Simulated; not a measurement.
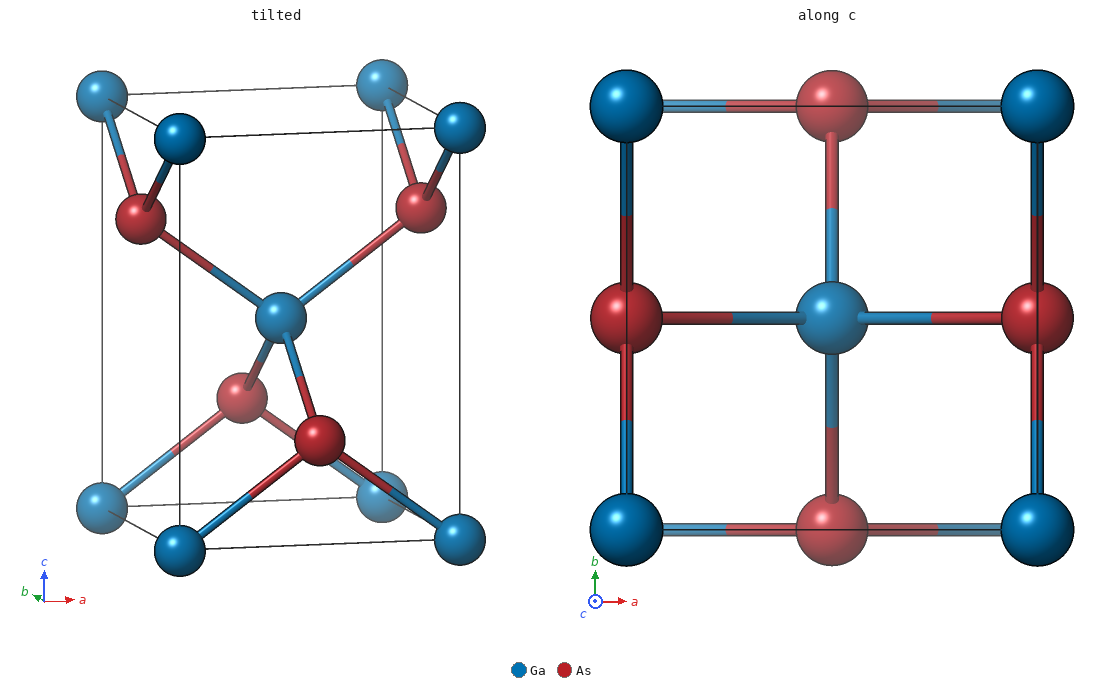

We look at a ball-and-stick model of the crystal slightly off an axis and along the c axis. The conventional unit cell is drawn as a box.

GaAs, space group Imm2 (No. 44), a = 3.946 Å, b = 4.067 Å, c = 5.666 Å, α = 90.00°, β = 90.00°, γ = 90.00°. The structure comes from a structure type filled with these elements by a generator (whether the compound takes this form wasn't checked). The cell was then strained or its atoms displaced on purpose. An electronic-structure calculation with the program was run on it.

This one geometry was computed with an electronic-structure code (DFT, plane waves, PAW) at three levels of theory: r2SCAN, PBE and HSE06. It was relaxed with r2SCAN and then strained.

**Which level gives the highest pressure at this volume, and what does that say about its equilibrium volume?**

Highest: PBE (2.8 GPa), which points to the largest equilibrium volume. Lowest, with the smallest volume: r2SCAN (0.0 GPa). Levels within 0.5 GPa of each other can't be told apart.

**How does the band gap change with the level of theory?**

PBE: a gap of 0.34 eV, direct; r2SCAN: a gap of 0.82 eV, direct; HSE06: a gap of 1.22 eV, direct.

**Collect the results in a table.**

| level | cutoff (eV) | k-mesh of the run's cell | gap (eV) | pressure (GPa) |
| --- | --- | --- | --- | --- |
| r2SCAN | 500 | 8×8×8 | 0.82 | 0.0 |
| PBE | 420 | 8×8×8 | 0.34 | 2.8 |
| HSE06 | 420 | 6×6×6 | 1.22 | 0.7 |

Gaps are taken on the k-mesh, the band path or extra points of each run.

Wall-clock times with 2 atoms in the input: PBE single point, 4.4 s; r2SCAN single point, 10 s; HSE06 single point, 89 s. They ran on 2 threads (processor not recorded). The times give a sense of scale, and aren't a controlled comparison. The program was a development build.
